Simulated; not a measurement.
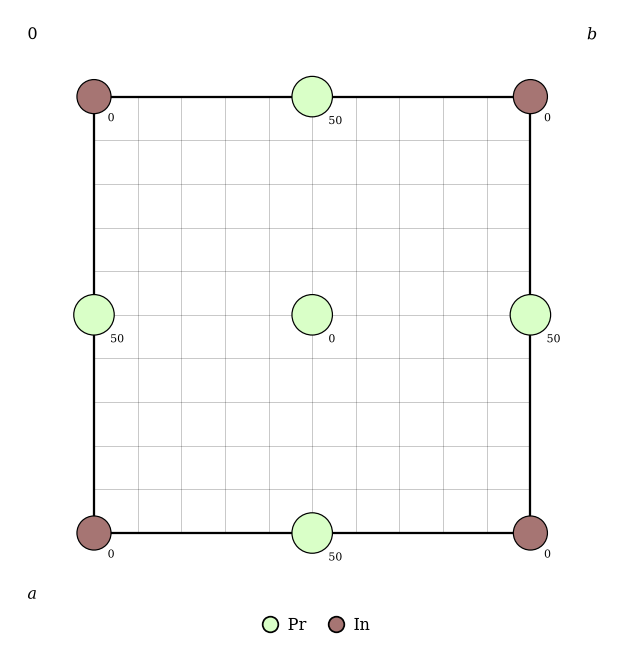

Plan of a unit cell projected along c (a down the page, b across); the numbers are heights in hundredths of c, and atoms on the cell's edges are repeated. The grid marks tenths of a and b. Source: the input geometry of an electronic-structure calculation (not necessarily at equilibrium). The drawing is computed from the coordinates (standard cell, symmetry found to 0.002 Å).

a = 4.980 Å, b = 4.980 Å, c = 4.980 Å, α = 90.00°, β = 90.00°, γ = 90.00°.

Question: What does the cell contain?

Answer: 3 Pr, 1 In: Pr3In, Z = 1.

Question: Which space group?

Answer: Pm-3m (No. 221), primitive cubic.

Question: Give the independent sites, coordinates to two places.

Answer:
```csv
atom,site,symmetry,x,y,z
Pr,3c,4/mm.m,0.00,0.50,0.50
In,1a,m-3m,0.00,0.00,0.00
```

Timing: the PBEsol single point behind this (4 atoms in its input) was stopped at its time limit after 2.7 min of wall time on 4 threads (processor not recorded). The program was a development build.
